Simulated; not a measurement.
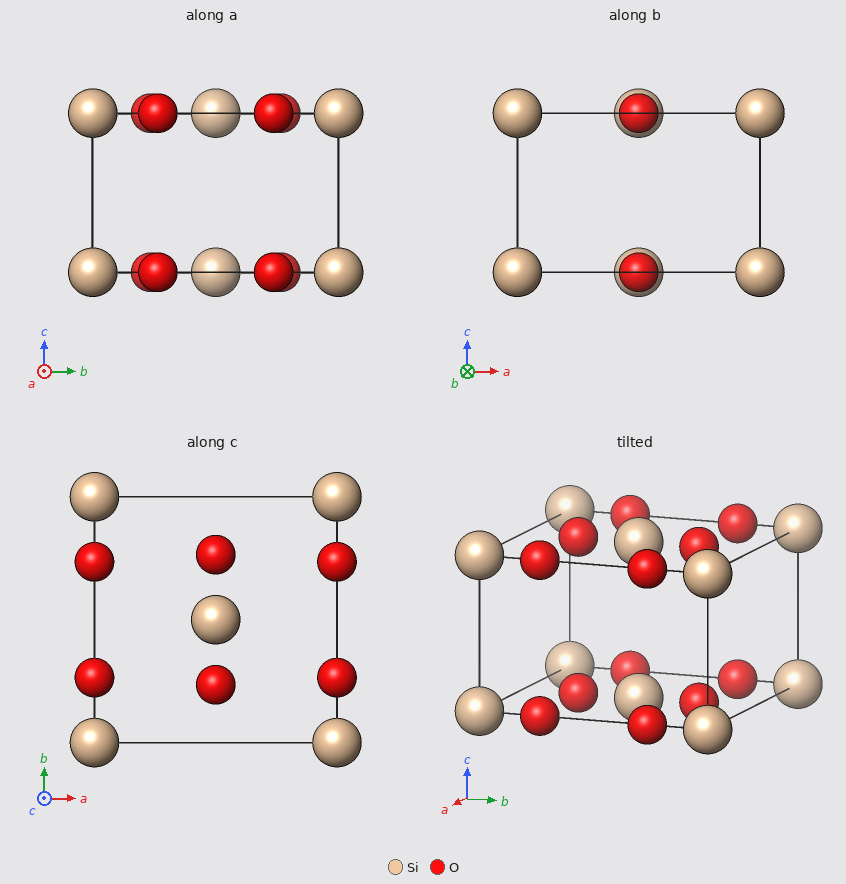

This spheres-only model is shown along the a axis, along the b axis, along the c axis and slightly off an axis. Thin lines show the conventional unit cell, with boundary atoms drawn in all their periodic places.

Lattice parameters: a = 5.685 Å, b = 5.763 Å, c = 3.730 Å, α = 90.00°, β = 90.00°, γ = 90.00°.

Put the structure into a table of Wyckoff sites, with free fractional coordinates to two decimals.

Space group Cmmm (No. 65).
| atom | site | x | y | z |
| --- | --- | --- | --- | --- |
| Si | 2a | 0.00 | 0.00 | 0.00 |
| O | 4i | 0.50 | 0.24 | 0.00 |

The model was built from a structure type filled with these elements by a generator (whether the compound takes this form wasn't checked). Earlier steps of the study may have refined or changed the cell and positions. A calculation with the program used it as input.

Cost: the PBE+D3(BJ) single point behind this (6 atoms in its input) needed 1.6 s on one thread of Intel Xeon 6975P-C (Granite Rapids), with a peak memory of 0.4 GiB. The host was shared with other jobs. The program was a development build.
